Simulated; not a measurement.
## Electronic structure of TaNO in real space

```
Ta N O
1.0
     3.50634    0.00000    0.00000
    -1.75317    3.03658    0.00000
     0.00000    0.00000   17.07527
Ta N O
6 6 6
Direct
  0.66667 0.33333 0.07763
  0.33333 0.66667 0.41097
  0.00000 0.00000 0.74430
  0.00000 0.00000 0.25570
  0.66667 0.33333 0.58903
  0.33333 0.66667 0.92237
  0.33333 0.66667 0.28877
  0.00000 0.00000 0.62210
  0.66667 0.33333 0.95544
  0.33333 0.66667 0.04456
  0.00000 0.00000 0.37790
  0.66667 0.33333 0.71123
  0.00000 0.00000 0.12716
  0.66667 0.33333 0.46050
  0.33333 0.66667 0.79383
  0.66667 0.33333 0.20617
  0.33333 0.66667 0.53950
  0.00000 0.00000 0.87284
```

Space group R-3m; a cell that goes back to a database of computed crystals (as listed there, or changed since), not necessarily the ambient phase; started from the YOF-166 prototype, which need not be the ambient phase.

All numbers below come from DFT, r2SCAN+rVV10, plane waves, PAW.

The density is the valence pseudo-density of a PAW calculation; it isn't the true density close to the nuclei.

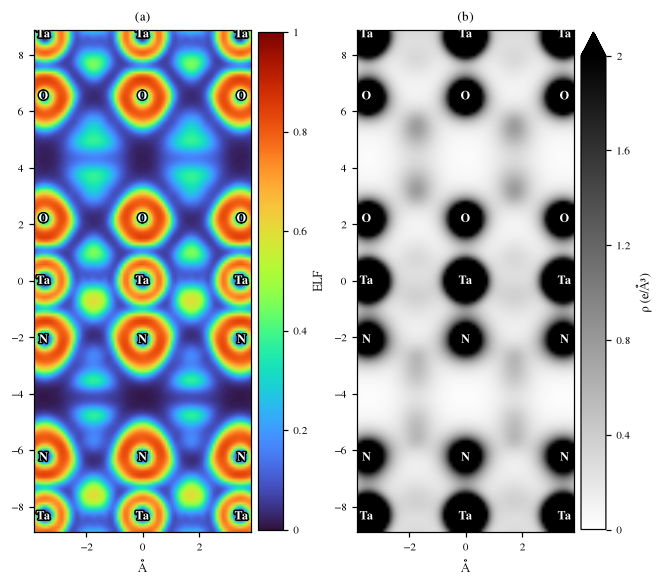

Figure 1. (a) electron localisation function; (b) valence charge density (pseudo) on the (010) plane of the conventional cell.

### Read the bonding off the picture.

The plane passes through Ta, N and O nuclei. Ta–N (2.09 Å): the density is about 0.81 e/Å³ at the midpoint; the ELF peaks at about 0.85 in the valence shell of N, 0.7 Å from its nucleus, and is about 0.35 at the midpoint. Ta–O (2.19 Å): the density is about 0.54 e/Å³ at the midpoint; the ELF peaks at about 0.85 in the valence shell of O, 0.6 Å from its nucleus, and drops to about 0.15 between the two atoms: no localised pair shows between them. Between the atoms the lowest density in this plane is 0.03 e/Å³. The features right at Ta lie inside the PAW spheres, where the map follows smoothed inner orbitals and isn't to be read closely.

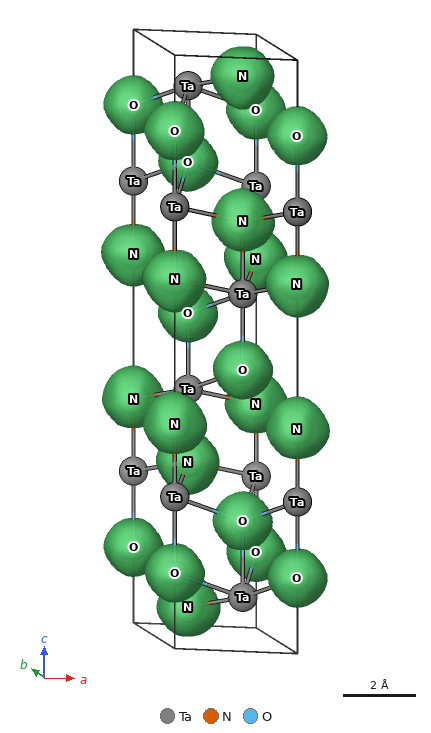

Figure 2. Isosurface of the ELF at 0.7 (green), seen slightly off an axis. Only the valence region is drawn (cores and ρ < 0.01 e/Å³ removed). Sticks mark near contacts.

### Where are the electrons localised?

The ELF exceeds this value in six regions wrapped around N (the valence shell of each) and six regions wrapped around O (the valence shell of each), counted in one cell of 18 atoms. Any copies at cell faces, edges or corners count once.

### Does the calculation make it a metal, or give it a gap?

It is gapped, with a Kohn–Sham gap of 1.5 eV at the computed k-points, an upper bound to the gap of this method.

Timing: the r2SCAN+rVV10 single point behind this (6 atoms in its input) took 45 s of wall time on 2 threads of Intel Xeon at 2.5 GHz (Skylake/Cascade Lake), with a peak memory of 0.72 GiB. Command: `dft run input.yaml --threads 2 --pin off --max-ram 2211MiB --backend cpu --events-out ev --progress --plain --runs-dir out`. The host was shared with other jobs. The program was a development build.
